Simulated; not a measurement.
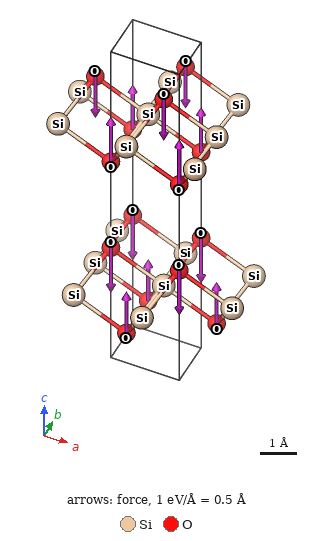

Starting geometry of solid SiO$_{2}$ (a generated structure, set up in P-3m1) (coarse preliminary run) with the computed forces as purple arrows. A ball-and-stick model of the cell of the calculation, seen from a free direction.

Theory: DFT PBE+D3(BJ), scalar-relativistic, plane waves, PAW.

Input file:
```yaml
crystal:
  lattice:
    - [2.67545797, 0.0, 0.0]
    - [-1.33772899, 2.31701457, 0.0]
    - [0.0, 0.0, 9.28745155]
  atoms:
    - { symbol: Si, position: [0.33333333, 0.66666667, 0.75] }
    - { symbol: Si, position: [0.66666667, 0.33333333, 0.25] }
    - { symbol: O, position: [0.0, 0.0, 0.64051217] }
    - { symbol: O, position: [0.66666667, 0.33333333, 0.85948783] }
    - { symbol: O, position: [0.0, 0.0, 0.35948783] }
    - { symbol: O, position: [0.33333333, 0.66666667, 0.14051217] }
basis:
  ecutwfc: 420
kpoints:
  mp_grid: { grid: [6, 6, 2] }
hamiltonian:
  xc: pbe
  dispersion: d3bj
scf:
  occupations: { method: gaussian, width: 0.1 }
  lower_state_search: "off"
output:
  forces: true
  stress: true
  eigenvalues: true
relax:
  adjacent_minimum: "off"
  f_tol: 0.04
  max_steps: 70
  cell: { stress_tol: 0.4 }
```

Command:
```bash
dft run input.yaml --threads 1 --pin off --max-ram 2560MiB --backend cpu --events-out ev --progress --plain --runs-dir out
```

**What follows when this structure is relaxed?**

It isn't relaxed: the largest force vector, on O atoms, is 2.75 eV/Å. The atoms end up moving mostly along the starting forces (cosine between the two patterns 0.86). The largest moves relative to the cell, 0.18 Å, are those of O3 and O5. O3 goes along +c. By element the largest moves are O 0.18 Å, Si 0.06 Å. The drawn cell changes as follows: a = b 2.675 → 2.685 Å (+0.4 %), c 9.287 → 9.447 Å (+1.7 %); the volume changes by +2.5 %. Near-neighbour distances that change, for instance: Si1–O3 1.849 → 1.801 Å. Bond angles that change, for instance: O3–Si1–O4 87.3° → 83.6°, Si1–O3–Si1 92.7° → 96.4°, O3–Si1–O3 92.7° → 96.4°. The space group stays P-3m1 (No. 164). Over 3 accepted moves (5 points after the start) the energy falls by 94.3 meV per atom. Largest force component: 2.7 eV/Å at the start, 0.022 eV/Å at the end. Pressure: −11.85 GPa at the start and 0.17 GPa at the end. The line search rejected the trial step at point 3 of the run, counted from 0. The SCF was repeated once at an unchanged geometry on a basis and grid sized afresh for the cell, which shifted the energy by 1.6 meV per atom at most.

Cost: the PBE+D3(BJ) cell relaxation behind this (6 atoms in its input) took 4.3 s of wall time on one thread of Intel Xeon 6975P-C (Granite Rapids), with a peak memory of 0.33 GiB. The host was shared with other jobs. The program was a development build.
